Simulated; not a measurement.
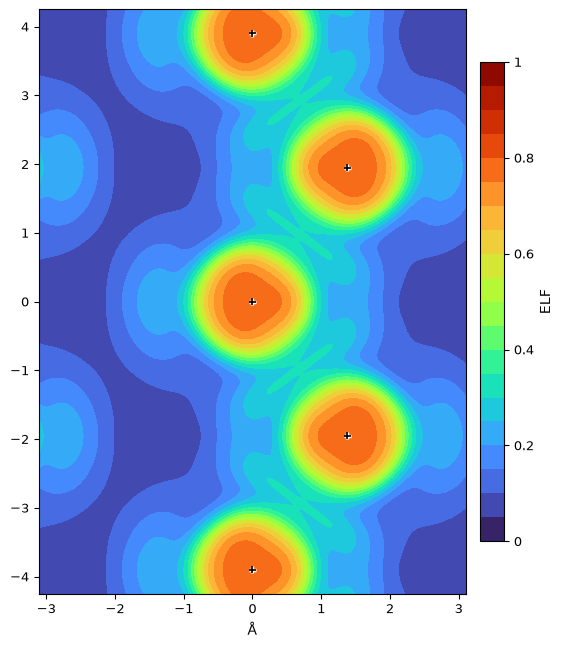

The ELF on a plane through atoms (crosses mark nuclei in the plane).

All numbers below come from DFT, PBE, plane waves (420 eV) with PAW, scalar-relativistic.

Candidates:
A. Ba, a = 3.79 Å, b = 3.79 Å, c = 3.79 Å, α = 90.00°, β = 90.00°, γ = 90.00°. Space group Pm-3m; set up as Ba, simple cubic; a generated structure, not necessarily the stable one; changed on purpose from its base cell (volume × 0.88).
B. Rh, a = 5.52 Å, b = 5.52 Å, c = 5.52 Å, α = 90.00°, β = 90.00°, γ = 90.00°. Space group Fd-3m; set up as Rh, diamond; a generated structure, not necessarily the stable one; computed without spin polarisation.
C. Mo, a = 2.77 Å, b = 2.77 Å, c = 9.65 Å, α = 90.00°, β = 90.00°, γ = 120.00°. Space group P6₃/mmc; set up as Mo, dhcp; a generated structure, not necessarily the stable one; a base cell at its own volume; computed without spin polarisation.

**Which candidate gave the map?**

Candidate B: Rh on the (101) plane of the conventional cell, which holds Rh. Rh–Rh (2.39 Å): the ELF is about 0.30 at the midpoint; no shared electron pair shows on this line.

Timing: 3 timed runs behind this took 3.4 to 14 s of wall time each, on one thread of Intel Xeon Platinum 8259CL (Skylake/Cascade Lake). Launch command: `dft run input.yaml --threads 1 --pin off --max-ram 3584MiB --backend cpu --events-out ev --progress --plain --runs-dir out`. The hosts were shared, so the times are rough. The program was a development build.
